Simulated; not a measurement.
## CdTe: a failed or faulty run and its cure

System: CdTe (F-43m, 2 atoms in the cell).
Method of run A: DFT, PBE, plane waves, PAW, no spin polarisation.

The structure was built on a prototype by a generator; it need not be a known phase. Some settings of this run were made unusual or wrong on purpose. Text and figures count atoms from 1; the logs count them from 0 in places.

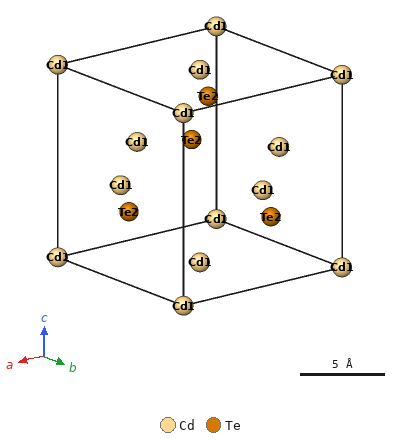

**Figure 1.** The input geometry (ball-and-stick view of the cell 4 times as large as that of the calculation, set on its symmetry axes, seen at an oblique angle; atoms are numbered from 1 in the order of the input). An atom can appear more than once, as a periodic image.

## The input, run A
```yaml
crystal:
  lattice:
    - [0.0, 6.05656969, 6.05656969]
    - [6.05656969, 0.0, 6.05656969]
    - [6.05656969, 6.05656969, 0.0]
  atoms:
    - { symbol: Cd, position: [0.0, 0.0, 0.0] }
    - { symbol: Te, position: [0.25, 0.25, 0.25] }
basis:
  ecutwfc: 420
  ecutrho_ratio: 4
kpoints:
  mp_grid: { grid: [6, 6, 6] }
hamiltonian:
  xc: pbe
scf:
  occupations: { method: gaussian, width: 0.05 }
  max_iter: 60
output:
  forces: true
  stress: true
```

Command:
```bash
dft run input.yaml --threads 4 --pin off --max-ram 8192MiB --backend cpu --events-out ev --progress --plain --runs-dir out
```

Hardware: 4 threads of Arm Neoverse V2, 24 GiB of memory available, shared host.

## Output, shortened to warnings, some set-up lines, iterations and results (run A)
```
Basis set: ecut = 420 eV, 8657 PW (Γ), exchange–correlation on 120×120×120 points (8 copies of the dense FFT grid, shifted against one another)
Symmetry: 24 space group operations
k-points: 16 of 216 (time reversal used)
Initial density: superposition of atomic densities (neutral atoms: chi_scale 0, normalization atom), corrected by the library's trained network
[...]
SCF iter   1: F=—  HF=-15231.031160 eV  |F-HF|=—  |Δ(HF+E_count)|=         —  Δρ=1.17e-2  dr2=4.22e0  ethr=1.77e-3  ⟨swp⟩=6.8  Hψ=1717  notcnv=0
SCF iter   2: F=—  HF=-15230.998263 eV  |F-HF|=—  |Δ(HF+E_count)|=   3.29e-2  Δρ=4.54e-3  dr2=5.27e-1  ethr=1.77e-3  ⟨swp⟩=3.4  Hψ=654  notcnv=0
SCF iter   3: F=—  HF=-15230.877803 eV  |F-HF|=—  |Δ(HF+E_count)|=   1.20e-1  Δρ=2.86e-3  dr2=2.12e-1  ethr=1.46e-3  ⟨swp⟩=3.0  Hψ=621  notcnv=0
SCF iter   4: F=—  HF=-15230.852984 eV  |F-HF|=—  |Δ(HF+E_count)|=   2.48e-2  Δρ=2.12e-3  dr2=1.42e-1  ethr=5.89e-4  ⟨swp⟩=1.0  Hψ=352  notcnv=0
SCF iter   5: F=—  HF=-15230.827673 eV  |F-HF|=—  |Δ(HF+E_count)|=   2.53e-2  Δρ=1.29e-3  dr2=5.21e-2  ethr=3.93e-4  ⟨swp⟩=2.6  Hψ=411  notcnv=0
SCF iter   6: F=—  HF=-15230.825118 eV  |F-HF|=—  |Δ(HF+E_count)|=   2.56e-3  Δρ=1.15e-3  dr2=4.14e-2  ethr=1.45e-4  ⟨swp⟩=1.0  Hψ=480  notcnv=0
SCF iter   7: F=—  HF=-15230.818786 eV  |F-HF|=—  |Δ(HF+E_count)|=   6.33e-3  Δρ=6.09e-4  dr2=1.18e-2  ethr=1.15e-4  ⟨swp⟩=1.0  Hψ=352  notcnv=0
SCF iter   8: F=—  HF=-15230.816730 eV  |F-HF|=—  |Δ(HF+E_count)|=   2.06e-3  Δρ=1.28e-4  dr2=4.86e-4  ethr=3.27e-5  ⟨swp⟩=1.4  Hψ=374  notcnv=0
SCF iter   9: F=—  HF=-15230.816668 eV  |F-HF|=—  |Δ(HF+E_count)|=   6.20e-5  Δρ=3.38e-5  dr2=3.42e-5  ethr=1.35e-6  ⟨swp⟩=1.1  Hψ=481  notcnv=0
SCF iter  10: F=—  HF=-15230.816719 eV  |F-HF|=—  |Δ(HF+E_count)|=   5.07e-5  Δρ=5.19e-6  dr2=3.52e-7  ethr=1.23e-9  ⟨swp⟩=4.0  Hψ=1384  notcnv=0
SCF iter  11: F=—  HF=-15230.816719 eV  |F-HF|=—  |Δ(HF+E_count)|=   1.55e-7  Δρ=5.58e-6  dr2=9.27e-7  ethr=9.78e-10  ⟨swp⟩=2.0  Hψ=401  notcnv=0  recentre
SCF iter  12: F=-15230.816719 eV  HF=-15230.816719 eV  |F-HF|=3.94e-9  |Δ(HF+E_count)|=   1.45e-7  Δρ=5.06e-7  dr2=4.64e-9  ethr=9.78e-10  ⟨swp⟩=3.0  Hψ=1142  notcnv=0
SCF 1 converged in 12 iterations: F = -15230.816719 eV  dr2 = 4.64e-9
SCF converged after 12 iterations
Free energy (F): -15230.816719 eV
Harris-Foulkes:  -15230.816719 eV  (|F-HF|=3.94e-9)
Internal energy: -15230.778565 eV  (E = F + TS)
E sigma→0 (E₀):  -15230.797642 eV
Entropy (-TS):   -0.038154 eV (-19.077 meV/atom)
Fermi energy:    -3.614930 eV
--- Per-component energies (eV) ---
  E_band       = -1149.268718
  E_kinetic    = 683.098698
  E_local      = -8688.075490  (includes V_loc(G=0)·N_el)
  E_nonlocal   = -278.126977
  E_hartree    = 4186.819057
  E_xc         = -295.847775
  E_vxc        = -318.297316  (∫ρ·V_xc dr)
  E_paw        = -8745.883941  (= ΣΔE_a)
  E_vpaw       = -921.506432  (= ΣTr[D̂ρ^β])
  E_aug_tail   = -0.000172  (compensation charges beyond the density's cutoff)
  E_ewald      = -2092.761966
  E_smearing   = -0.038154  (= −TS)
  E_closure    = 0.000000  (closes the sum)
  Σ components = -15230.816719   (vs F -15230.816719, Δ=0.00e0)
--- Forces (eV/Å), atoms counted from 1 ---
  atom   1  Cd     0.00000000    -0.00000000     0.00000000
  atom   2  Te    -0.00000000     0.00000000     0.00000000
  max |Σ_I F_I| component: 5.13e-18 eV/Å
--- Stress (GPa, compression-positive) ---
       -0.225270      -0.000000      -0.000000
       -0.000000      -0.225270       0.000000
       -0.000000       0.000000      -0.225270
  P = ⅓ Tr σ = -0.2253 GPa (-2.253 kbar)
```

### What should be changed in this input?

The input was spoiled on purpose: a lattice typed in bohr (`crystal.lattice`). Numbers in bohr are read as ångström, so the cell is 1.89 times too large and the atoms hardly bond. The run converged all the same; its numbers are those of the faulty input and shouldn't be used.

A run of the same system that converges differs from this input as follows (lines with − go, lines with + come):
```diff
-    - [0.0, 6.05656969, 6.05656969]
-    - [6.05656969, 0.0, 6.05656969]
-    - [6.05656969, 6.05656969, 0.0]
+    - [0.0, 3.2049986979, 3.2049986979]
+    - [3.2049986979, 0.0, 3.2049986979]
+    - [3.2049986979, 3.2049986979, 0.0]
-  max_iter: 60
+  eigenvalues: true
```

## Output, shortened to warnings, some set-up lines, iterations and results (run B)
```
Basis set: ecut = 420 eV, 1243 PW (Γ), exchange–correlation on 64×64×64 points (8 copies of the dense FFT grid, shifted against one another)
Symmetry: 24 space group operations
k-points: 16 of 216 (time reversal used)
Initial density: superposition of atomic densities (neutral atoms: chi_scale 0, normalization atom), corrected by the library's trained network
[...]
SCF iter   1: F=—  HF=-15235.253569 eV  |F-HF|=—  |Δ(HF+E_count)|=         —  Δρ=1.29e-3  dr2=2.63e-3  ethr=1.77e-3  ⟨swp⟩=6.1  Hψ=1673  notcnv=0
SCF iter   2: F=—  HF=-15235.253019 eV  |F-HF|=—  |Δ(HF+E_count)|=   5.50e-4  Δρ=5.06e-4  dr2=1.76e-4  ethr=7.30e-6  ⟨swp⟩=2.0  Hψ=641  notcnv=0
SCF iter   3: F=—  HF=-15235.253062 eV  |F-HF|=—  |Δ(HF+E_count)|=   4.30e-5  Δρ=1.96e-4  dr2=2.64e-5  ethr=4.90e-7  ⟨swp⟩=2.6  Hψ=632  notcnv=0
SCF iter   4: F=—  HF=-15235.253084 eV  |F-HF|=—  |Δ(HF+E_count)|=   2.21e-5  Δρ=6.43e-5  dr2=2.56e-6  ethr=7.33e-8  ⟨swp⟩=2.0  Hψ=492  notcnv=0
SCF iter   5: F=—  HF=-15235.253092 eV  |F-HF|=—  |Δ(HF+E_count)|=   8.33e-6  Δρ=1.50e-5  dr2=1.01e-7  ethr=7.12e-9  ⟨swp⟩=2.0  Hψ=496  notcnv=0
SCF iter   6: F=-15235.253092 eV  HF=-15235.253092 eV  |F-HF|=1.42e-9  |Δ(HF+E_count)|=   4.53e-7  Δρ=1.93e-6  dr2=1.38e-9  ethr=2.78e-10  ⟨swp⟩=6.8  Hψ=1500  notcnv=0
SCF 1 converged in 6 iterations: F = -15235.253092 eV  dr2 = 1.38e-9
SCF converged after 6 iterations
Free energy (F): -15235.253092 eV
Harris-Foulkes:  -15235.253092 eV  (|F-HF|=1.42e-9)
Internal energy: -15235.253092 eV  (E = F + TS)
E sigma→0 (E₀):  -15235.253092 eV
Fermi energy:    8.379063 eV
--- Per-component energies (eV) ---
  E_band       = -775.927192
  E_kinetic    = 686.494329
  E_local      = -5346.939062  (includes V_loc(G=0)·N_el)
  E_nonlocal   = -276.785497
  E_hartree    = 2704.080565
  E_xc         = -301.590095
  E_vxc        = -326.552728  (∫ρ·V_xc dr)
  E_paw        = -8745.766220  (= ΣΔE_a)
  E_vpaw       = -920.306987  (= ΣTr[D̂ρ^β])
  E_aug_tail   = -0.000205  (compensation charges beyond the density's cutoff)
  E_ewald      = -3954.746908
  E_smearing   = -0.000000  (= −TS)
  E_closure    = -0.000000  (closes the sum)
  Σ components = -15235.253092   (vs F -15235.253092, Δ=0.00e0)
--- Forces (eV/Å), atoms counted from 1 ---
  atom   1  Cd     0.00000000    -0.00000000    -0.00000000
  atom   2  Te    -0.00000000     0.00000000     0.00000000
  max |Σ_I F_I| component: 1.39e-16 eV/Å
--- Stress (GPa, compression-positive) ---
        4.258706      -0.000000      -0.000000
       -0.000000       4.258706       0.000000
       -0.000000       0.000000       4.258706
  P = ⅓ Tr σ = 4.2587 GPa (42.587 kbar)
```

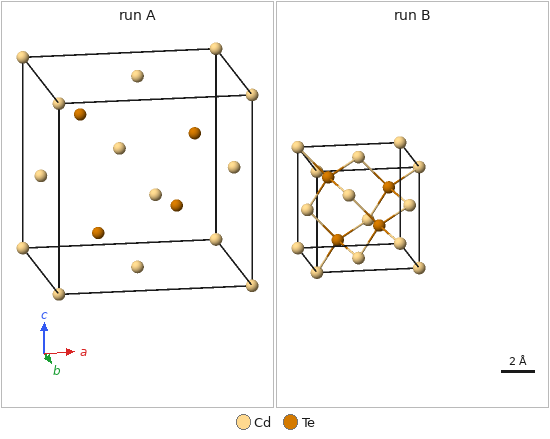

**Figure 2.** The two input geometries at one scale (ball-and-stick view of the cell 4 times as large as that of the calculation, set on its symmetry axes, seen at an oblique angle). The atoms keep their places relative to the cell (all moves are under 0.005 Å). Cell: a = b = c 12.113 → 6.410 Å (−47.1 %). Volume −85.2 %. Among the contacts that change: Cd–Te 5.245 → 2.776 Å.

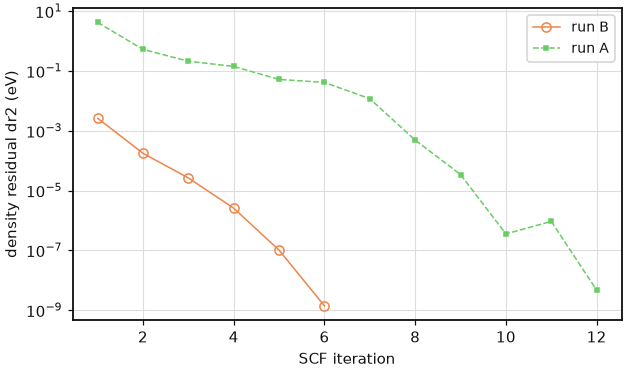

**Figure 3.** Convergence of the two runs: density residual dr2 against the SCF iteration. Run B takes 6 iterations in all, and run A takes 12.

## The two runs side by side

```csv
quantity,run A,run B
outcome,converged,converged
free energy per atom (eV),−7615.4084,−7617.6265
"energy per atom, smearing taken to zero (eV)",−7615.3988,−7617.6265
gap on the mesh (eV),–,0.87
pressure (GPa),−0.23,4.26
volume per atom (Å³),222.17,32.92
largest force (eV/Å),0.000,0.000
SCF iterations,12,6
irreducible k-points,16,16
plane waves at Γ,8657,1243
wall time (shared host),3.1 s,0.59 s
```

With the same functional and potentials, run B lies 2218.2 meV per atom lower. The pressure goes from −0.23 to 4.26 GPa. The volume per atom goes from 222.17 to 32.92 Å³. The SCF takes 6 iterations against 12. The plane waves at Γ go from 8657 to 1243.
